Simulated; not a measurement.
```
Al As
1.0
     4.20470    0.00000    0.00000
    -2.10235    3.64138    0.00000
     0.00000    0.00000    5.74358
Al As
2 2
Cartesian
  0.0000 2.4276 1.4359
  2.1024 1.2138 4.3077
  2.1024 1.2138 1.4359
  0.0000 2.4276 4.3077
```

Space group P6₃/mmc; started from the h-MgO (five-fold) prototype, which need not be the ambient phase.

These are results of DFT, r2SCAN, plane waves, PAW, not measurements.

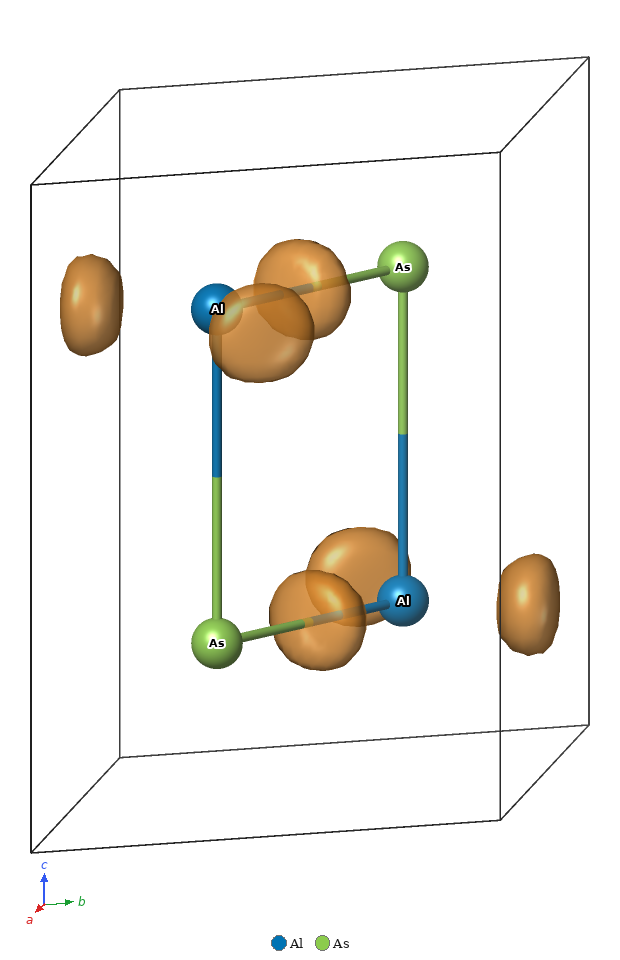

AlAs. Isosurface of the ELF at 0.85 (orange), seen slightly off an axis. Core shells and regions of very low density are left out. Sticks mark near contacts.

**What do the ELF domains correspond to?**

At this value the surface marks out six regions between bonded Al–As atoms (shared pairs), counted in one cell of 4 atoms. Any copies at cell faces, edges or corners count once.

Values along some short contacts:
Al–As (2.43 Å): the ELF peaks at about 0.90 between the atoms.

The r2SCAN relaxation behind this (4 atoms in its input) needed 54 s of wall time on 2 threads (processor not recorded). The command was `dft run input.yaml --threads 2 --pin off --max-ram 2211MiB --backend cpu --events-out ev --progress --plain --runs-dir out`. The program was a development build.
